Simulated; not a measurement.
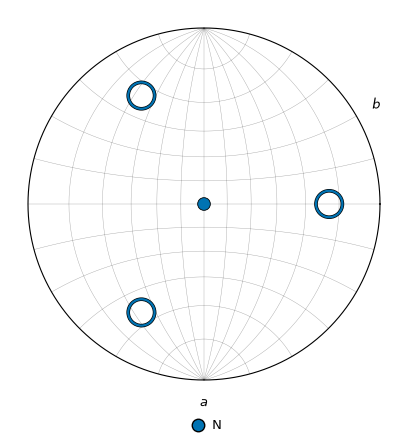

For AlN, the end point of a relaxation with DFT PBE, scalar-relativistic, plane waves, PAW; the starting structure was generated, so it need not be a known form of this composition: directions from one aluminium atom at (1/3, 2/3, 0.800) to its bonded neighbours, in stereographic projection down c (filled: above the plane of the page or in it, open: below). All values are computed from the atomic coordinates in the standard setting (tolerance 0.002 Å).

Neighbours are counted up to 2.34 Å for N.

```cif
data_structure
_symmetry_space_group_name_H-M 'P 1'
_symmetry_Int_Tables_number 1
_cell_length_a 3.1192
_cell_length_b 3.1192
_cell_length_c 12.6557
_cell_angle_alpha 90.000
_cell_angle_beta 90.000
_cell_angle_gamma 120.000
_cell_volume 106.64
loop_
_atom_site_label
_atom_site_type_symbol
_atom_site_fract_x
_atom_site_fract_y
_atom_site_fract_z
_atom_site_occupancy
Al1 Al 0.00000 0.00000 0.00053 1
N1 N 0.00000 0.00000 0.15088 1
Al2 Al 0.33333 0.66667 0.19952 1
N2 N 0.33333 0.66667 0.34992 1
Al3 Al 0.00000 0.00000 0.39857 1
N3 N 0.00000 0.00000 0.54981 1
Al4 Al 0.66667 0.33333 0.59927 1
N4 N 0.66667 0.33333 0.75049 1
Al5 Al 0.33333 0.66667 0.79991 1
N5 N 0.33333 0.66667 0.95111 1
```

Q: How many neighbours are there, and at what angles?

A: 4: 4 N at 1.91 Å. Angles between bonds: 109° (3×), 110° (3×).

Q: What is the site's symmetry in the crystal?

A: Point group 3m (C3v), order 6: one threefold axis, three mirror planes. In P3m1, No. 156 this is Wyckoff position 1b.

Run time: a run of the PBE cell relaxation behind this (10 atoms in its input) needed 74 s on one thread of AMD EPYC 7R13 (Zen 3). Command: `dft run input.yaml --threads 1 --pin off --max-ram 2560MiB --backend cpu --events-out ev --progress --plain --runs-dir out`. The host was shared, and the program was a development build.
